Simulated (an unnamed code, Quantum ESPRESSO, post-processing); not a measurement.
# Gate doping of H-CC-Cl chair, 1 layer, part 5 of 8

How rigid are the bands of H-CC-Cl chair, 1 layer under field-effect doping?

Quantum ESPRESSO 7.5; plane-wave DFT, PBE, GBRV ultrasoft pseudopotentials; geometry by the unnamed code with PAW datasets.

So far. Step 7 (Ground state: charge -0.0109 e against a gate): The run needed 19 iterations to bring the estimated error under 1e-07 Ry. Step 8 (Density by pp.x): The density integrates to 16.011 electrons, as the 16.01 of the input ask.

### Step 11. Ground state: charge -0.0327 e against a gate

Input file g2.in:

```
&control
  prefix = 'g2'
  outdir = './out'
  pseudo_dir = './pseudo'
  calculation = 'scf'
  tprnfor = .true.
  tefield = .true.
  dipfield = .true.
  gate = .true.
/
&system
  ibrav = 0
  nat = 4
  ntyp = 3
  ecutwfc = 40
  ecutrho = 200
  occupations = 'smearing'
  smearing = 'fd'
  degauss = 0.004
  edir = 3
  emaxpos = 0.216737
  eopreg = 0.01
  eamp = 0.0
  zgate = 0.228737
  block = .true.
  block_1 = 0.149862
  block_2 = 0.307611
  block_height = 2.0
  tot_charge = -0.0327
  nbnd = 14
/
&electrons
  conv_thr = 1e-07
  mixing_beta = 0.4
  electron_maxstep = 120
  mixing_mode = 'local-TF'
  startingpot = 'file'
/
ATOMIC_SPECIES
  Cl  35.4500  cl_pbe_v1.4.uspp.F.UPF
  C   12.0110  c_pbe_v1.2.uspp.F.UPF
  H   1.0080  h_pbe_v1.4.uspp.F.UPF
CELL_PARAMETERS angstrom
  2.75991045959236 0.00000000000000 0.00000000000000
  -1.37995522979618 2.39015257017737 0.00000000000000
  0.00000000000000 0.00000000000000 25.35666666670000
ATOMIC_POSITIONS crystal
  Cl  0.666666666667 0.333333333333 0.434681394314
  C   0.666666666667 0.333333333333 0.504222387655
  C   0.333333333333 0.666666666667 0.522752951209
  H   0.333333333333 0.666666666667 0.566343792722
K_POINTS automatic
  18 18 1 0 0 0
```

Command:

```
$ cp -r out/g1.save out/g2.save
$ OMP_NUM_THREADS=1 mpirun -n 4 pw.x -nk 4 -in g2.in > g2.out
```

The program printed:

```text
[banner, memory and clock lines left out]
Program PWSCF v.7.5 starts
[...]
Message from routine setup:
[...]
number of electrons       =        16.03
     number of Kohn-Sham states=           14
     kinetic-energy cutoff     =      40.0000  Ry
     charge density cutoff     =     200.0000  Ry
[...]
number of k points=    37  Fermi-Dirac smearing, width (Ry)=  0.0040
[...]
Dense  grid:    54065 G-vectors     FFT dimensions: (  24,  24, 216)
[...]
The initial density is read from file :
[...]
negative rho (up, down):  1.482E-02 0.000E+00
[...]
Starting wfcs are   13 randomized atomic wfcs +    1 random wfcs
[...]
negative rho (up, down):  1.562E-02 0.000E+00
[...]
estimated scf accuracy    <       0.01816239 Ry
[...]
negative rho (up, down):  1.846E-02 0.000E+00
[...]
estimated scf accuracy    <       0.00989640 Ry
[...]
negative rho (up, down):  1.923E-02 0.000E+00
[...]
estimated scf accuracy    <       0.00066377 Ry
[...]
negative rho (up, down):  1.913E-02 0.000E+00
[...]
estimated scf accuracy    <       0.00028801 Ry
[...]
negative rho (up, down):  1.826E-02 0.000E+00
[...]
estimated scf accuracy    <       0.00027296 Ry
[...]
negative rho (up, down):  1.825E-02 0.000E+00
[...]
estimated scf accuracy    <       0.00021704 Ry
[...]
negative rho (up, down):  1.750E-02 0.000E+00
[...]
estimated scf accuracy    <       0.00020130 Ry
[...]
negative rho (up, down):  1.700E-02 0.000E+00
[...]
estimated scf accuracy    <       0.00013132 Ry
[...]
negative rho (up, down):  1.639E-02 0.000E+00
[...]
estimated scf accuracy    <       0.00014076 Ry
[...]
negative rho (up, down):  1.604E-02 0.000E+00
[...]
estimated scf accuracy    <       0.00015672 Ry
[...]
negative rho (up, down):  1.528E-02 0.000E+00
[...]
estimated scf accuracy    <       0.00002333 Ry
[...]
negative rho (up, down):  1.523E-02 0.000E+00
[...]
estimated scf accuracy    <       0.00002887 Ry
[...]
negative rho (up, down):  1.485E-02 0.000E+00
[...]
estimated scf accuracy    <       0.00001652 Ry
[...]
negative rho (up, down):  1.481E-02 0.000E+00
[...]
estimated scf accuracy    <       0.00000844 Ry
[...]
negative rho (up, down):  1.479E-02 0.000E+00
[...]
estimated scf accuracy    <       0.00000046 Ry
[...]
negative rho (up, down):  1.479E-02 0.000E+00
[...]
estimated scf accuracy    <       0.00000026 Ry
[...]
negative rho (up, down):  1.479E-02 0.000E+00
[...]
Total length         47.4380 bohr
[...]
estimated scf accuracy    <       0.00000026 Ry
[...]
negative rho (up, down):  1.478E-02 0.000E+00
[...]
Computed dipole along edir(3) :
[...]
Dipole               -0.2022 Ry au,         -0.5140 Debye
        Dipole field         -0.0023 Ry au,
        Potential amp.        0.2136 Ry
        Total length         47.4380 bohr
[...]
the Fermi energy is     1.0433 ev
!    total energy              =     -59.53786651 Ry
     estimated scf accuracy    <       0.00000002 Ry
     smearing contrib. (-TS)   =      -0.00017556 Ry
     internal energy E=F+TS    =     -59.53769094 Ry
[...]
one-electron contribution =    -756.13265308 Ry
     hartree contribution      =     382.10102384 Ry
     xc contribution           =     -17.34318305 Ry
     ewald contribution        =     334.33716652 Ry
     electric field correction =       0.00045527 Ry
     gate field correction     =      -2.50050045 Ry
     convergence has been achieved in  18 iterations
     negative rho (up, down):  1.478E-02 0.000E+00
[...]
Total force =     0.015114     Total SCF correction =     0.000516
[...]
```

Numbers from this step:

| Quantity | Value |
| --- | --- |
| Fermi energy | 1.043 eV |

### Step 12. Density by pp.x

Input file g2.rho.in:

```
&inputpp
  prefix = 'g2'
  outdir = './out'
  filplot = 'g2.rho.dat'
  plot_num = 0
/
```

Command:

```
$ OMP_NUM_THREADS=1 mpirun -n 4 pp.x -in g2.rho.in > g2.rho.out
```

Numbers from this step:

| Item | Value |
| --- | --- |
| electrons by integration | 16.03 e |

### Step 13. Electrostatic potential

plot_num = 11 writes the bare and Hartree potential. It leaves out exchange and correlation, which fade slowly, so it flattens close to the surface.

Input file g2.pot.in:

```
&inputpp
  prefix = 'g2'
  outdir = './out'
  filplot = 'g2.pot.dat'
  plot_num = 11
/
```

Command:

```
$ OMP_NUM_THREADS=1 mpirun -n 4 pp.x -in g2.pot.in > g2.pot.out
```

### Step 14. Bands along a path: charge -0.0327 e against a gate

Input file g2.bands.in:

```
&control
  prefix = 'g2.bands'
  outdir = './out'
  pseudo_dir = './pseudo'
  calculation = 'bands'
  tefield = .true.
  dipfield = .true.
  gate = .true.
/
&system
  ibrav = 0
  nat = 4
  ntyp = 3
  ecutwfc = 40
  ecutrho = 200
  occupations = 'smearing'
  smearing = 'fd'
  degauss = 0.004
  edir = 3
  emaxpos = 0.216737
  eopreg = 0.01
  eamp = 0.0
  zgate = 0.228737
  block = .true.
  block_1 = 0.149862
  block_2 = 0.307611
  block_height = 2.0
  tot_charge = -0.0327
  nbnd = 14
/
&electrons
  conv_thr = 1e-07
  mixing_beta = 0.4
  electron_maxstep = 120
  mixing_mode = 'local-TF'
/
ATOMIC_SPECIES
  Cl  35.4500  cl_pbe_v1.4.uspp.F.UPF
  C   12.0110  c_pbe_v1.2.uspp.F.UPF
  H   1.0080  h_pbe_v1.4.uspp.F.UPF
CELL_PARAMETERS angstrom
  2.75991045959236 0.00000000000000 0.00000000000000
  -1.37995522979618 2.39015257017737 0.00000000000000
  0.00000000000000 0.00000000000000 25.35666666670000
ATOMIC_POSITIONS crystal
  Cl  0.666666666667 0.333333333333 0.434681394314
  C   0.666666666667 0.333333333333 0.504222387655
  C   0.333333333333 0.666666666667 0.522752951209
  H   0.333333333333 0.666666666667 0.566343792722
K_POINTS crystal_b
4
  0.0000000000 0.0000000000 0.0000000000 14
  0.5000000000 0.0000000000 0.0000000000 14
  0.3333333333 0.3333333333 0.0000000000 14
  0.0000000000 0.0000000000 0.0000000000 1
```

Command:

```
$ cp -r out/g2.save out/g2.bands.save
$ cp out/g2.xml out/g2.bands.xml
$ OMP_NUM_THREADS=1 mpirun -n 4 pw.x -nk 4 -in g2.bands.in > g2.bands.out
```

The program printed:

```text
[banner, memory and clock lines left out]
Program PWSCF v.7.5 starts
[citation notice left out]

[...]
Message from routine setup:
[...]
bravais-lattice index     =            0
     lattice parameter (alat)  =       5.2155  a.u.
     unit-cell volume          =    1128.7802 (a.u.)^3
     number of atoms/cell      =            4
     number of atomic types    =            3
     number of electrons       =        16.03
     number of Kohn-Sham states=           14
     kinetic-energy cutoff     =      40.0000  Ry
     charge density cutoff     =     200.0000  Ry
     Exchange-correlation=  SLA  PW   PBX  PBC
                           (   1   4   3   4   0   0   0)

[...]
PseudoPot. # 1 for Cl read from file:
     ./pseudo/cl_pbe_v1.4.uspp.F.UPF
     Pseudo is Ultrasoft + core correction, Zval =  7.0
     Generated by new atomic code, or converted to UPF format
     Using radial grid of  909 points,  6 beta functions with:
                l(1) =   0
                l(2) =   0
                l(3) =   1
                l(4) =   1
                l(5) =   2
                l(6) =   2
     Q(r) pseudized with  8 coefficients,  rinner =    1.300   1.300   1.300
                                                       1.300   1.300

     PseudoPot. # 2 for C  read from file:
     ./pseudo/c_pbe_v1.2.uspp.F.UPF
     Pseudo is Ultrasoft + core correction, Zval =  4.0
     Generated by new atomic code, or converted to UPF format
     Using radial grid of  721 points,  4 beta functions with:
                l(1) =   0
                l(2) =   0
                l(3) =   1
                l(4) =   1
     Q(r) pseudized with  8 coefficients,  rinner =    1.100   1.100   1.100

     PseudoPot. # 3 for H  read from file:
     ./pseudo/h_pbe_v1.4.uspp.F.UPF
     Pseudo is Ultrasoft, Zval =  1.0
     Generated by new atomic code, or converted to UPF format
     Using radial grid of  615 points,  2 beta functions with:
                l(1) =   0
                l(2) =   0
     Q(r) pseudized with  8 coefficients,  rinner =    0.700

     atomic species   valence    mass     pseudopotential
     Cl                7.00    35.45000     Cl( 1.00)
     C                 4.00    12.01100     C ( 1.00)
     H                 1.00     1.00800     H ( 1.00)

      6 Sym. Ops. (no inversion) found

                                    s                        frac. trans.

      isym =  1     identity

 cryst.   s( 1) = (     1          0          0      )
                  (     0          1          0      )
                  (     0          0          1      )

 cart.    s( 1) = (  1.0000000  0.0000000  0.0000000 )
                  (  0.0000000  1.0000000  0.0000000 )
                  (  0.0000000  0.0000000  1.0000000 )

      isym =  2     120 deg rotation - cryst. axis [0,0,1]

 cryst.   s( 2) = (     0          1          0      )
                  (    -1         -1          0      )
                  (     0          0          1      )

 cart.    s( 2) = ( -0.5000000 -0.8660254  0.0000000 )
                  (  0.8660254 -0.5000000  0.0000000 )
                  (  0.0000000  0.0000000  1.0000000 )

      isym =  3     120 deg rotation - cryst. axis [0,0,-1]

 cryst.   s( 3) = (    -1         -1          0      )
                  (     1          0          0      )
                  (     0          0          1      )

 cart.    s( 3) = ( -0.5000000  0.8660254  0.0000000 )
                  ( -0.8660254 -0.5000000  0.0000000 )
                  (  0.0000000  0.0000000  1.0000000 )

      isym =  4     inv. 180 deg rotation - cart. axis [1,0,0]

 cryst.   s( 4) = (    -1          0          0      )
                  (     1          1          0      )
                  (     0          0          1      )

 cart.    s( 4) = ( -1.0000000  0.0000000  0.0000000 )
                  (  0.0000000  1.0000000  0.0000000 )
                  (  0.0000000  0.0000000  1.0000000 )

      isym =  5     inv. 180 deg rotation - cryst. axis [0,1,0]

 cryst.   s( 5) = (     1          1          0      )
                  (     0         -1          0      )
                  (     0          0          1      )

 cart.    s( 5) = (  0.5000000  0.8660254  0.0000000 )
                  (  0.8660254 -0.5000000  0.0000000 )
                  (  0.0000000  0.0000000  1.0000000 )

      isym =  6     inv. 180 deg rotation - cryst. axis [1,1,0]

 cryst.   s( 6) = (     0         -1          0      )
                  (    -1          0          0      )
                  (     0          0          1      )

 cart.    s( 6) = (  0.5000000 -0.8660254  0.0000000 )
                  ( -0.8660254 -0.5000000  0.0000000 )
                  (  0.0000000  0.0000000  1.0000000 )

[...]
number of k points=    43  Fermi-Dirac smearing, width (Ry)=  0.0040
[...]
Dense  grid:    54065 G-vectors     FFT dimensions: (  24,  24, 216)

     Smooth grid:    38725 G-vectors     FFT dimensions: (  24,  24, 200)

     Adding charged plate to compensate the charge of the system - add_gatefield
     see PRB 89, 245406 (2014), works only for 2D systems perpendicular to z
                                i.e. 3rd lattice vector is (0,0,c)

        prefactor of the potential in [Ha a.u.]:    -0.008722
               position of the gate within cell:     0.22874
         ion-gate + gate-gate contribution to the total energy:    -2.500500
                         gate-gate contribution:     0.002278

        Adding potential to prevent charge spilling into region of the gate
        Potential is linearly increased and decreased within the first/last eopreg of block_size
        block_size =  0.15775 in units of unit cell length
        block_height =  2.00000 in Ry

     The potential is recalculated from file :
     ./out/g2.bands.save/charge-density

     negative rho (up, down):  1.478E-02 0.000E+00

     Adding external electric field

     Computed dipole along edir(3) :
        Elec. dipole         -2.0499 Ry au,         -5.2102 Debye
        Ion. dipole          -2.0521 Ry au,         -5.2160 Debye
        Dipole               -0.2022 Ry au,         -0.5140 Debye
        Dipole field         -0.0023 Ry au,

        Potential amp.        0.2136 Ry
        Total length         47.4380 bohr

     Starting wfcs are   13 randomized atomic wfcs +    1 random wfcs

     Band Structure Calculation
     Davidson diagonalization with overlap

     Computing kpt #:     1  of    11 on this pool

     Computing kpt #:     2  of    11 on this pool

     Computing kpt #:     3  of    11 on this pool

     Computing kpt #:     4  of    11 on this pool

     Computing kpt #:     5  of    11 on this pool

     Computing kpt #:     6  of    11 on this pool

     Computing kpt #:     7  of    11 on this pool

     Computing kpt #:     8  of    11 on this pool

     Computing kpt #:     9  of    11 on this pool

     Computing kpt #:    10  of    11 on this pool

     Computing kpt #:    11  of    11 on this pool

     ethr =  6.24E-10,  avg # of iterations = 66.7

     End of band structure calculation

          k = 0.0000 0.0000 0.0000 (  4789 PWs)   bands (ev):

   -20.4634 -17.1555 -10.9372  -5.9345  -4.0948  -4.0948   0.0259   0.0259
     0.9438   1.9937   2.5689   3.1024   3.2724   4.0703

          k = 0.0357 0.0206 0.0000 (  4779 PWs)   bands (ev):

   -20.4401 -17.1334 -10.9188  -5.9314  -4.2318  -4.1411  -0.0956   0.0049
     0.9747   2.0236   2.5986   3.1329   3.3606   4.0798

[...]
```

Numbers from this step:

| Item | Value |
| --- | --- |
| valence top, on the run's zero | 0.02592 eV |
| conduction bottom, on the run's zero | 0.9438 eV |
| gap by band count | 0.9179 eV |

Band numbers count within the set of bands kept for display. The electronic bands at the labelled points (eV, zero at the Fermi level; # counts the bands kept):

| point | #2 | #3 | #4 | #5 | #6 | #7 | #8 | #9 |
| --- | --- | --- | --- | --- | --- | --- | --- | --- |
| Γ | -5.14 | -5.14 | -1.02 | -1.02 | -0.10 | 0.95 | 1.53 | 2.06 |
| M | -7.97 | -7.58 | -6.71 | -2.59 | 1.53 | 2.08 | 4.26 | 5.30 |
| K | -8.86 | -7.63 | -6.35 | -5.77 | 2.65 | 3.85 | 5.74 | 6.93 |
| Γ | -5.14 | -5.14 | -1.02 | -1.02 | -0.10 | 0.95 | 1.53 | 2.06 |

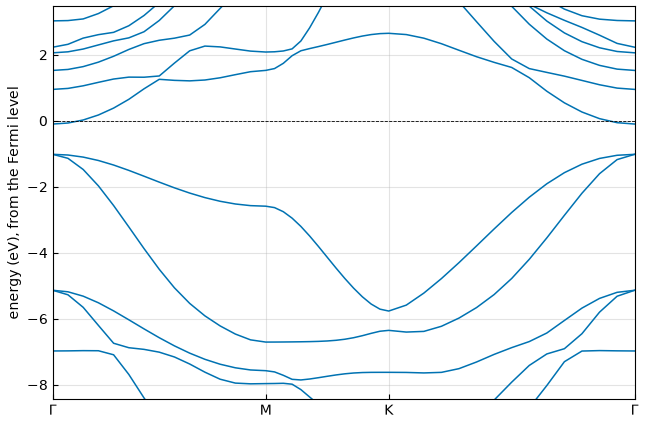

Electronic bands along the path.

An edge by band count lies at the Fermi level or within reach of the smearing, so that band is partly filled.

Along this path the valence top lies at Γ and the conduction bottom at Γ.

### Step 15. Induced charge

The planar mean oscillates, so the rows of the table below give means over windows of 2.5 Å about each position, cut where the curve ends. Its maxima inside the range that stand out by 2 % of the span (Å: e/Å³): 10.2: 0.00409, 11.5: 5.4e-5, 12.8: 0.00200, 13.7: 2.5e-4, 16.1: 9.3e-4. Its minima: 11.2: -4.3e-4, 12.0: -9.7e-4, 13.3: -0.00212, 14.4: -0.00203.

The planar mean by z; means over each step:

| z (Å) | planar mean (e/Å³) |
| --- | --- |
| 5.0 | -3.6e-8 |
| 7.5 | 6.7e-5 |
| 10.0 | 0.00182 |
| 12.5 | -1.8e-4 |
| 15.0 | -2.8e-4 |
| 17.5 | 5.0e-4 |
| 20.0 | 5.8e-5 |
| 22.5 | 3.3e-6 |
| 25.0 | 2.1e-7 |

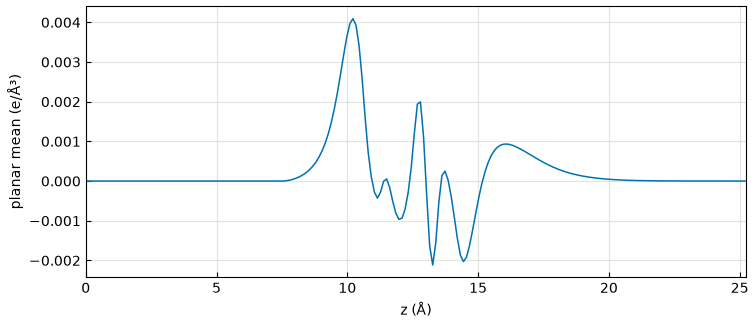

Planar mean, plotted against z.

The running integral, electrons below z by z:

| z (Å) | running integral, electrons below z (e/Å²) |
| --- | --- |
| 5.0 | 3.4e-8 |
| 7.5 | -1.8e-6 |
| 10.0 | 0.00249 |
| 12.5 | 0.00428 |
| 15.0 | 0.00281 |
| 17.5 | 0.00446 |
| 20.0 | 0.00492 |
| 22.5 | 0.00496 |
| 25.0 | 0.00496 |

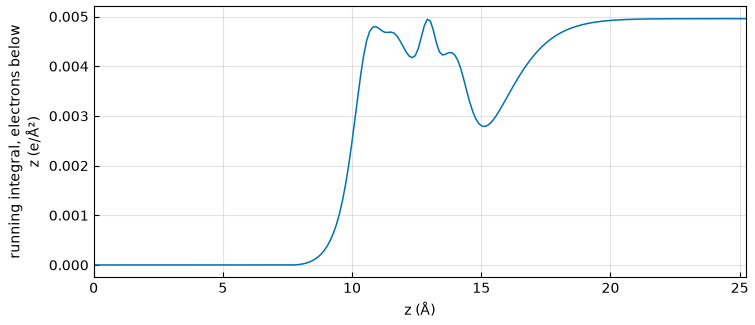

Running integral, electrons below z, plotted against z.

### Step 16. SCF with pw.x: charge -0.0654 e against a gate

g3.in, as its differences from the input of step 11:

```diff
@@ -1,3 +1,3 @@
 &control
-  prefix = 'g2'
+  prefix = 'g3'
   outdir = './out'
@@ -28,3 +28,3 @@
   block_height = 2.0
-  tot_charge = -0.0327
+  tot_charge = -0.0654
   nbnd = 14
```

Command:

```
$ cp -r out/g2.save out/g3.save
$ OMP_NUM_THREADS=1 mpirun -n 4 pw.x -nk 4 -in g3.in > g3.out
```

The program printed:

```text
[banner, memory and clock lines left out]
Program PWSCF v.7.5 starts
[...]
Message from routine setup:
[...]
number of electrons       =        16.07
     number of Kohn-Sham states=           14
     kinetic-energy cutoff     =      40.0000  Ry
     charge density cutoff     =     200.0000  Ry
[...]
number of k points=    37  Fermi-Dirac smearing, width (Ry)=  0.0040
[...]
Dense  grid:    54065 G-vectors     FFT dimensions: (  24,  24, 216)
[...]
The initial density is read from file :
[...]
negative rho (up, down):  1.481E-02 0.000E+00
[...]
Starting wfcs are   13 randomized atomic wfcs +    1 random wfcs
[...]
negative rho (up, down):  1.688E-02 0.000E+00
[...]
estimated scf accuracy    <       0.06531501 Ry
[...]
negative rho (up, down):  2.228E-02 0.000E+00
[...]
estimated scf accuracy    <       0.03603667 Ry
[...]
negative rho (up, down):  2.105E-02 0.000E+00
[...]
estimated scf accuracy    <       0.00142757 Ry
[...]
negative rho (up, down):  1.977E-02 0.000E+00
[...]
estimated scf accuracy    <       0.00074416 Ry
[...]
negative rho (up, down):  1.977E-02 0.000E+00
[...]
estimated scf accuracy    <       0.00053675 Ry
[...]
negative rho (up, down):  1.896E-02 0.000E+00
[...]
estimated scf accuracy    <       0.00056650 Ry
[...]
negative rho (up, down):  1.827E-02 0.000E+00
[...]
estimated scf accuracy    <       0.00030569 Ry
[...]
negative rho (up, down):  1.708E-02 0.000E+00
[...]
estimated scf accuracy    <       0.00015822 Ry
[...]
negative rho (up, down):  1.623E-02 0.000E+00
[...]
estimated scf accuracy    <       0.00007860 Ry
[...]
negative rho (up, down):  1.591E-02 0.000E+00
[...]
estimated scf accuracy    <       0.00012709 Ry
[...]
negative rho (up, down):  1.552E-02 0.000E+00
[...]
estimated scf accuracy    <       0.00001683 Ry
[...]
negative rho (up, down):  1.503E-02 0.000E+00
[...]
estimated scf accuracy    <       0.00000692 Ry
[...]
negative rho (up, down):  1.480E-02 0.000E+00
[...]
estimated scf accuracy    <       0.00000266 Ry
[...]
negative rho (up, down):  1.480E-02 0.000E+00
[...]
estimated scf accuracy    <       0.00000063 Ry
[...]
negative rho (up, down):  1.479E-02 0.000E+00
[...]
estimated scf accuracy    <       0.00000038 Ry
[...]
negative rho (up, down):  1.476E-02 0.000E+00
[...]
Total length         47.4380 bohr
[...]
estimated scf accuracy    <       0.00000026 Ry
[...]
negative rho (up, down):  1.476E-02 0.000E+00
[...]
Computed dipole along edir(3) :
[...]
Dipole               -0.4597 Ry au,         -1.1684 Debye
        Dipole field         -0.0051 Ry au,
        Potential amp.        0.4855 Ry
        Total length         47.4380 bohr
[...]
the Fermi energy is     1.2668 ev
!    total energy              =     -61.75251150 Ry
     estimated scf accuracy    <       0.00000004 Ry
     smearing contrib. (-TS)   =      -0.00022771 Ry
     internal energy E=F+TS    =     -61.75228378 Ry
[...]
one-electron contribution =    -756.78500340 Ry
     hartree contribution      =     383.04156268 Ry
     xc contribution           =     -17.35647182 Ry
     ewald contribution        =     334.33716652 Ry
     electric field correction =       0.00235234 Ry
     gate field correction     =      -4.99189010 Ry
     convergence has been achieved in  17 iterations
     negative rho (up, down):  1.476E-02 0.000E+00
[...]
Total force =     0.025522     Total SCF correction =     0.000513
[...]
```

This step gave:

```
Fermi energy : 1.267 eV
```

(Part 5 of 8 ends here.)

[Logs are printed without paths, hosts, clocks, repeated set-up lines and the standing remarks that a program may print on its own settings, such as how far it seeks lower states.]

[Hosts, paths, dates, database ids (printed as entryN), source tags and the programs' standing remarks are cut or masked in the printed files.]

[Maps of the electrostatic potential energy from the unnamed code leave out the sawtooth potential of an applied field or a dipole correction, so their vacuum need not be flat; planar profiles and work functions include it.]
